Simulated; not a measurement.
The input:

```
crystal:
  lattice:
    - [0.0, 3.6569616483, 3.6569616483]
    - [3.6569616483, 0.0, 3.6569616483]
    - [3.6569616483, 3.6569616483, 0.0]
  atoms:
    - { symbol: Cs, position: [0.0, 0.0, 0.0] }
    - { symbol: Br, position: [0.5, 0.5, 0.5] }
kpoints:
  mp_grid: { grid: [6, 6, 6] }
  band_path:
    path:
      - [[0.0, 0.0, 0.0], [0.5, 0.0, 0.5], [0.625, 0.25, 0.625]]
      - [[0.375, 0.375, 0.75], [0.0, 0.0, 0.0], [0.5, 0.5, 0.5], [0.5, 0.25, 0.75], [0.5, 0.0, 0.5]]
    npoints: 10
hamiltonian:
  xc: pbe
scf:
  occupations: { method: fermi_dirac, width: 0.02 }
  n_extra_bands: 4
output:
  forces: true
  stress: true
  eigenvalues: true
```

System: rocksalt CsBr, space group Fm-3m, 2 atoms in the primitive cell, relaxed with r2SCAN.

Level of theory: PBE, built-in PAW set, no spin polarisation, no spin-orbit coupling, 6×6×6 k mesh, 420 eV cutoff, Fermi-Dirac smearing of 0.02 eV.

Predict the main features of the band structure and density of states. The path is Γ–X–U|K–Γ–L–W–X.

An insulator. The gap along this path is 4.35 eV and direct: both edges lie at Γ. At X the top valence band lies only 0.03 eV lower. Three bands meet at the valence-band top at Γ: it is triply degenerate (spin aside). The direct gaps are 5.12 eV at X and 4.35 eV at Γ. Within the window shown, the tallest peak of the filled states lies 0.2 eV under the valence-band top, at about 8.3 states per eV and cell.

Spin-orbit coupling is left out, which matters for Cs and Br. LDA, GGA and most meta-GGA functionals understate gaps. The usual form of CsBr is CsCl-type.

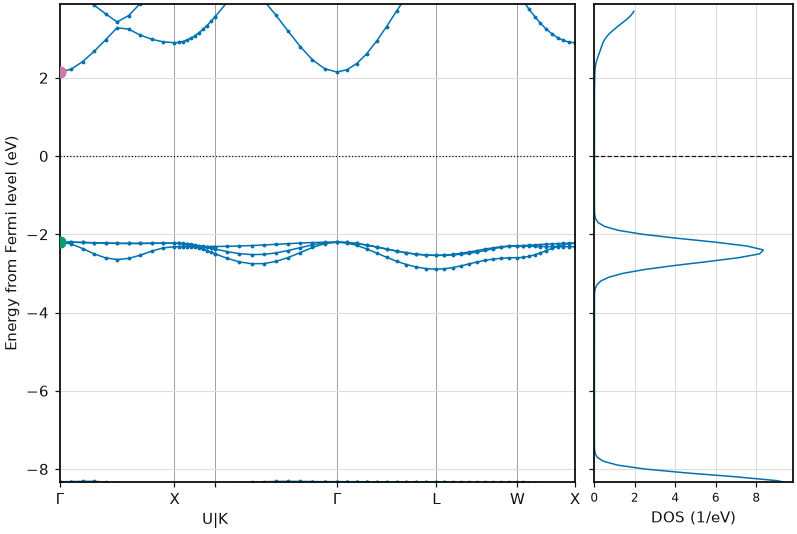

Band structure and density of states. Energies are counted from the Fermi level. The DOS curve is built from the levels of the k mesh with Gaussians 0.55 eV wide, which also blur the band edges; ripples of that width can come from the mesh.

The PBE band structure behind this (2 atoms in its input) took 3 s on 2 threads (processor not recorded). The program was a development build.
